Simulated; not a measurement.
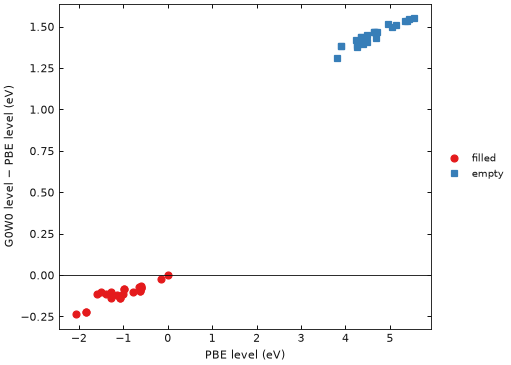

Change of each level from PBE to G0W0 against its PBE energy, both sets counted from their own valence top.

System: fluorite-type HfO2, space group Fm-3m (No. 225), 3 atoms in the primitive cell, relaxed with r2SCAN; cubic a = 5.058 Å. Starting point: PBE, built-in PAW set, no spin polarisation, no spin-orbit coupling, 6×6×6 k mesh, 420 eV cutoff, fixed occupations. Many-body step: G0W0 with empty bands 96, screening cutoff 120 eV and frequency treatment contour deformation.

Q: By how much does the gap open?

A: Over the k points that were corrected, the smallest gap goes from 3.80 eV in PBE (direct at X) to 5.11 eV in G0W0 (direct at X), a change of +1.31 eV (+34 %).

Q: Is the correction a rigid shift of the empty levels?

A: Counted from the valence top, the lowest empty level moves by +1.31 eV at X, +1.38 eV at Γ and +1.47 eV at L; over the 12 points that were corrected the shifts run from +1.31 to +1.47 eV: a spread of 0.16 eV on a mean of 1.41 eV, so one scissor shift describes this level well. The top filled level also moves against the valence top, by −0.23 eV at L.

Q: What are the quasiparticle weights at the band edges?

A: The quasiparticle weight (renormalisation factor) lies between 0.77 and 0.82 for the top filled and first empty levels.

| k point | PBE direct gap (eV) | G0W0 direct gap (eV) |
| --- | --- | --- |
| X | 3.80 | 5.11 |
| Γ | 4.52 | 5.99 |
| L | 6.48 | 8.17 |

Spin-orbit coupling is left out, which matters for Hf. The usual form of HfO2 is monoclinic (baddeleyite). Bands, cutoffs and mesh are finite, so these values aren't at the basis limit.

Cost: the run behind this (3 atoms in its input) needed 82 s of wall time on 2 threads of Arm Neoverse N1. The command was `dft run input.yaml --threads 2 --pin off --max-ram 2211MiB --backend cpu --events-out ev --progress --plain --runs-dir out`. The host was shared, so the time is rough. The program was a development build.
